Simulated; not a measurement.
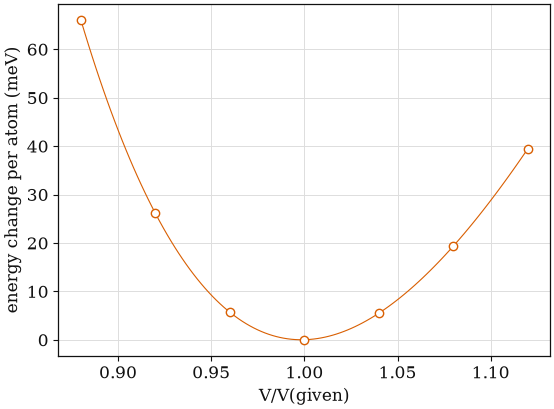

The figure shows the energy change per atom against V/V(given).

Computed with an electronic-structure code: plane-wave DFT, scalar-relativistic PAW made under PBE with cores redone for the functional, no dispersion; the given relaxed cell is scaled uniformly, energy at zero smearing counts from the unscaled cell, pressure at the given Fermi-Dirac smearing is positive in compression. Level: PBEsol, no spin polarisation.

### For which of these solids was it computed?
A. Zr, P6/mmm (No. 191), 22.2 Å³/atom
B. Cd, Im-3m (No. 229), 21.3 Å³/atom
C. Be, Pm-3m (No. 221), 10.2 Å³/atom

B, Cd: energy change per atom from 0.00 meV to 66.09 meV, V0 21.32 Å³/atom, B0 52.5 GPa. The others give: Zr, energy change per atom from 0 meV to 122 meV, V0 22.2 Å³/atom, B0 102 GPa; Be, energy change per atom from 0.00 meV to 43.59 meV, V0 10.17 Å³/atom, B0 76.7 GPa.

Cost: 21 timed runs behind this (PBEsol equation of state) needed 0.27 to 4.5 s of wall time each (median 0.84 s), on 2 threads of various Arm Neoverse and Intel Xeon processors. The hosts were shared, and the program was a development build.
